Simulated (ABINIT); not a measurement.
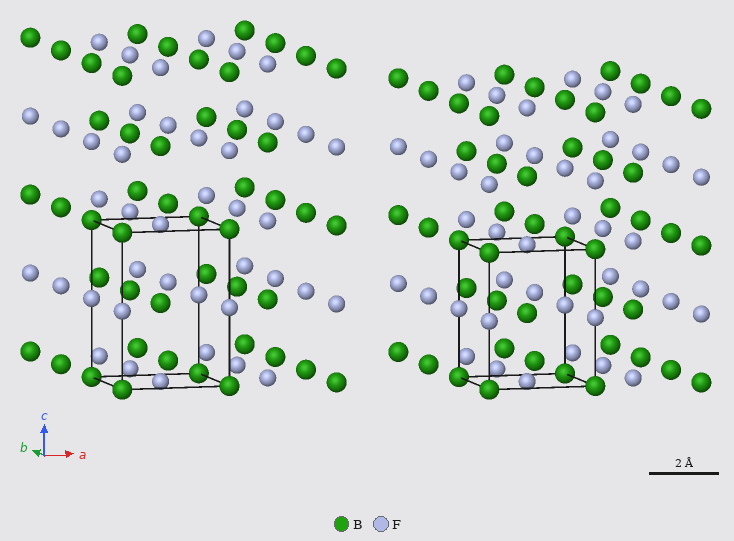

Two geometries of solid BF (a generated structure, set up in I4/mmm), drawn at one scale. One is the start of a relaxation, the other its converged end. Style: ball-and-stick. Shown: the conventional cell (2 times the calculation's cell), repeated 2 × 3 × 2 with one cell outlined, slightly off an axis. Lengths and directions refer to the drawn axes.

These are results of ABINIT, Kohn-Sham DFT of a periodic cell, PBE, JTH PAW PBE v2.0, not measurements. Set-up: plane-wave cutoff 625.9 eV; k-point mesh 11 × 11 × 11; occupations fermi-dirac; smearing width 0.05 eV; no spin polarisation.

Which one is relaxed?

Answer. The left one is the relaxed one. The run lets cell and atoms move. Over 9 geometry steps the energy falls by 77.6 meV per atom. All forces vanish by symmetry, so only the cell relaxes. Pressure: 12.68 GPa at the start and −0.12 GPa at the end. No atom moves by more than 0.005 Å relative to the cell. The drawn cell changes as follows: a = b 3.242 → 3.278 Å (+1.1 %), c 4.052 → 4.646 Å (+14.7 %); the volume changes by +17.2 %. The space group (tolerance 0.01 Å) goes from I4/mmm (No. 139) to Fm-3m (No. 225).

The PBE cell relaxation behind this (2 atoms in its input) needed 5.5 min on one thread of Arm Neoverse V1. Command: `abinit run.abi > log 2>&1`. The host was shared, so the time is rough.
